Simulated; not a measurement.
## SiC: single-point calculation

- system: SiC (R-3m, 4 atoms in the cell)
- method: DFT, PBE, plane waves, PAW, no spin polarisation

The structure was built on a prototype by a generator. The geometry comes from this level: r2SCAN. It belongs to a series of runs on one base structure; here: basis.ecutwfc = 900. Figures and captions count atoms from 1; the log counts them from 0 in places.

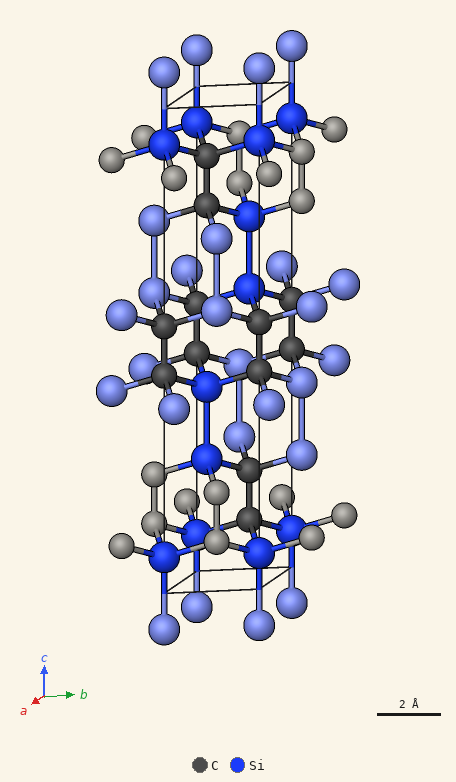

Figure 1. The structure (ball-and-stick view of the cell 3 times as large as that of the calculation, set on its symmetry axes, seen slightly off an axis; neighbours outside the cell are drawn fainter).

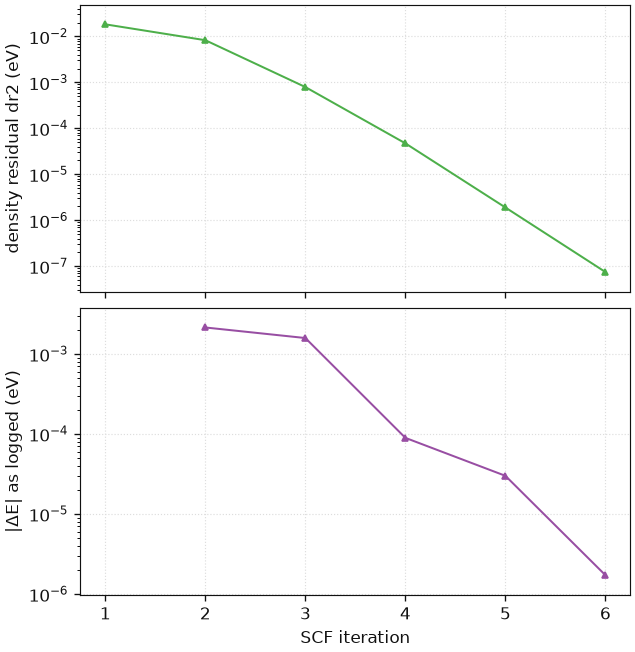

Figure 2. Convergence of the self-consistent field: density residual dr2 and size of the energy change against the SCF iteration. The residual falls at every step.

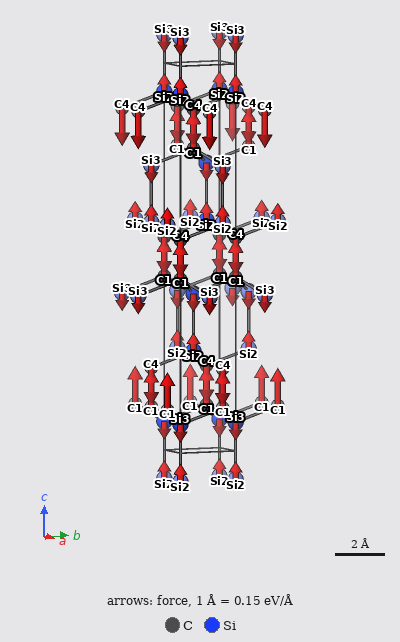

Figure 3. Forces on the atoms as red arrows (ball-and-stick view of the cell 3 times as large as that of the calculation, set on its symmetry axes, seen at an oblique angle; neighbours outside the cell are drawn fainter; atoms are numbered from 1 in the order of the input). The largest act on C1, C4 (0.24 eV/Å); Si2, Si3 (0.12 eV/Å). The geometry is not a stationary point of this energy.

The input and output of the run follow.

## Input
```yaml
crystal:
  lattice:
    - [1.5415877827, 0.8900361213, 5.3212273245]
    - [-1.5415877827, 0.8900361213, 5.3212273245]
    - [0.0, -1.7800722426, 5.3212273245]
  atoms:
    - { symbol: C, position: [0.449191069, 0.449191069, 0.449191069] }
    - { symbol: Si, position: [0.9254740595, 0.9254740595, 0.9254740595] }
    - { symbol: Si, position: [0.0745259405, 0.0745259405, 0.0745259405] }
    - { symbol: C, position: [0.550808931, 0.550808931, 0.550808931] }
kpoints:
  mp_grid: { grid: [6, 6, 6] }
hamiltonian:
  xc: pbe
scf:
  occupations: { method: fixed }
  n_extra_bands: 5
output:
  forces: true
  stress: true
  eigenvalues: true
basis:
  ecutwfc: 900
```

Run as:
```bash
dft run input.yaml --threads 4 --pin off --max-ram 3686MiB --backend cpu --events-out ev --progress --plain --runs-dir out
```

## The program's output
```
basis.fft_grid_basis auto: the FFT boxes are laid along the combinations [[1, 0, -1], [0, 1, -1], [0, 0, 1]] of the cell's own vectors, 3.083, 3.083 and 5.611 Å long. The dense box has 32×32×60 points. Along the cell's own vectors, as sized, it would have 60×60×60, 3.52 times as many. Of the 12 symmetry operations that the crystal satisfies within crystal.symmetry.tolerance (time reversal apart; of a slab, those that keep its plane) the dense box along the cell's own vectors carries 12, and the one as laid loses 8 of those. basis.fft_grid_basis: typed keeps the cell's own vectors: state it where this run's energies or levels are differenced outside the engine with another run's, or held beside a run that keeps those vectors.
scf.n_extra_bands = 5 over 8 filled bands (N_el = 16.0): the run solves 13 bands
Engine: dft, aarch64-unknown-linux-gnu
Pseudopotentials: kind: paw
Pseudopotential: C, paw, valence charge 4, recommended cutoff 420 eV (normal), C.paw
Pseudopotential: Si, paw, valence charge 4, recommended cutoff 420 eV (normal), Si.paw
Functional definition: PBE
  parameter kappa = 0.804
  parameter beta = 0.06672455060314922
  exchange = pbe_x(kappa = kappa, mu = beta*pi^2/3)
  correlation = pbe_c(beta = beta)
Crystal: 4 atoms, lattice volume = 43.807 Å³
Basis set: ecut = 900 eV, 2709 PW (Γ), FFT grids on a1−a3, a2−a3, a3, exchange–correlation on 64×64×120 points (8 copies of the dense FFT grid, shifted against one another)
Bands: 13, of which v1, the nominal top of the filled ones, is band 8 counted from 1 (7 counted from 0)
Symmetry: 12 space group operations
Space group: R-3m (ITA 166), of the structure as read, at distance tolerance 3.5e-5 Å
k-points: 32 of 216
Non-local potential: C, projectors of the file, l = 0: 2, l = 1: 2, l = 2: 1
Non-local potential: Si, projectors of the file, l = 0: 2, l = 1: 2, l = 2: 2
PAW form: soft (Blöchl's): semilocal exchange-correlation on the pseudo side does not see the compensation charge
PAW one-centre angular grid: C, 110 points (default); XC on 64 Gauss nodes
PAW one-centre angular grid: Si, 110 points (default); XC on 64 Gauss nodes
Initial density: superposition of atomic densities (neutral atoms: chi_scale 0, normalization atom), corrected by the library's trained network
Initial wavefunctions: pseudopotential atomic-orbital guess
Functional: x = pbe(κ = 0.804, μ = 0.2195149727645171), c = pbe(β = 0.06672455060314922)
SCF iter   1: F=—  HF=-1772.979903 eV  |F-HF|=—  |Δ(HF+E_count)|=         —  Δρ=4.06e-3  dr2=1.83e-2  ethr=1.77e-3  ⟨swp⟩=4.4  Hψ=2316  notcnv=0  defer=94
preconditioner: auto → none  [insulator: Δε(μ)=0.579 eV  Ē_g=11.809 eV  n_scr=2 (ndim 8)  ℏωp=22.4 eV  f_vac=0.000  ε∞_Penn≈4.6]
SCF iter   2: F=—  HF=-1772.977760 eV  |F-HF|=—  |Δ(HF+E_count)|=   2.14e-3  Δρ=3.12e-3  dr2=8.26e-3  ethr=1.14e-4  ⟨swp⟩=2.4  Hψ=830  notcnv=0  defer=96
SCF iter   3: F=—  HF=-1772.976182 eV  |F-HF|=—  |Δ(HF+E_count)|=   1.58e-3  Δρ=1.15e-3  dr2=7.91e-4  ethr=5.16e-5  ⟨swp⟩=2.0  Hψ=593  notcnv=0  defer=96
SCF iter   4: F=—  HF=-1772.976271 eV  |F-HF|=—  |Δ(HF+E_count)|=   8.94e-5  Δρ=3.47e-4  dr2=4.72e-5  ethr=4.94e-6  ⟨swp⟩=2.6  Hψ=638  notcnv=0  defer=96
SCF iter   5: F=—  HF=-1772.976301 eV  |F-HF|=—  |Δ(HF+E_count)|=   3.00e-5  Δρ=7.83e-5  dr2=1.90e-6  ethr=2.95e-7  ⟨swp⟩=2.2  Hψ=601  notcnv=0  defer=39
SCF iter   6: F=-1772.976303 eV  HF=-1772.976303 eV  |F-HF|=5.58e-8  |Δ(HF+E_count)|=   1.72e-6  Δρ=1.65e-5  dr2=7.50e-8  ethr=6.25e-10  ⟨swp⟩=8.2  Hψ=2768  notcnv=0
SCF 1 converged in 6 iterations: F = -1772.976303 eV  dr2 = 7.50e-8
  greatest PAW one-centre occupation: 0.637 electrons in one spin orbital (limit 2), on the C atom at site 3 (counted from 0), in its partial waves of l = 0
SCF converged after 6 iterations
Free energy (F): -1772.976303 eV
Harris-Foulkes:  -1772.976303 eV  (|F-HF|=5.58e-8)
Internal energy: -1772.976303 eV  (E = F + TS)
E sigma→0 (E₀):  -1772.976303 eV
Fermi energy:    9.766363 eV
--- Per-component energies (eV) ---
  E_band       = 48.468474
  E_kinetic    = 267.042203
  E_local      = -261.103831  (includes V_loc(G=0)·N_el)
  E_nonlocal   = 104.557032
  E_hartree    = 86.306302
  E_xc         = -209.363574
  E_vxc        = -216.534272  (∫ρ·V_xc dr)
  E_paw        = -1223.962044  (= ΣΔE_a)
  E_vpaw       = -18.105405  (= ΣTr[D̂ρ^β])
  E_aug_tail   = 0.000001  (compensation charges beyond the density's cutoff)
  E_ewald      = -536.452392
  E_smearing   = -0.000000  (= −TS)
  E_closure    = -0.000000  (closes the sum)
  Σ components = -1772.976303   (vs F -1772.976303, Δ=0.00e0)
--- Forces (eV/Å), atoms counted from 1 ---
  atom   1  C      0.00000000     0.00000000     0.23586158
  atom   2  Si     0.00000000    -0.00000000     0.11550193
  atom   3  Si     0.00000000     0.00000000    -0.11550193
  atom   4  C      0.00000000    -0.00000000    -0.23586158
  max |Σ_I F_I| component: 2.78e-17 eV/Å
--- Stress (GPa, compression-positive) ---
        2.998589       0.000000       0.000000
        0.000000       2.998589      -0.000000
        0.000000      -0.000000       1.740416
  P = ⅓ Tr σ = 2.5792 GPa (25.792 kbar)
--- Band table (eV; the first three rows and the last of 32) ---
  k-point 0: bands = ["-6.7099", "-2.8323", "0.2444", "7.1834", "7.1834", "8.8037", "9.7664", "9.7664", "13.3297", "13.4876", "15.8192", "15.8192", "16.1320"]
  k-point 1: bands = ["-6.2571", "-2.4384", "0.6985", "5.2957", "6.6984", "7.8510", "8.5014", "9.1225", "13.5094", "14.3859", "14.6451", "16.1508", "16.5300"]
  k-point 2: bands = ["-5.0150", "-1.3688", "1.1810", "3.1795", "4.7818", "5.9329", "7.3121", "8.1827", "12.2737", "13.7307", "15.2047", "15.5149", "17.1691"]
  k-point 31: bands = ["-6.3619", "-4.1406", "3.4041", "4.9477", "7.1856", "7.1856", "9.7059", "9.7059", "13.3327", "15.3606", "15.5029", "15.5029", "17.0619"]
```

## Key numbers

| quantity | value |
| --- | --- |
| outcome | converged |
| space group (tolerance 0.01 Å) | R-3m (166) |
| electrons treated | 16 |
| free energy | −1772.9763 eV |
| Fermi energy | 9.766 eV |
| gap on the k-point mesh | 0.49 eV |
| pressure | 2.58 GPa |
| largest force (length of the vector) | 0.236 eV/Å |
| hardware | 4 threads of Arm Neoverse N1, 98 GiB of memory available, shared host |
| wall time | 2.1 s (CPU time 7.3 s) |
| peak memory | 0.4 GiB |

## Remarks

Settings noted for this run: basis.ecutwfc = 900.
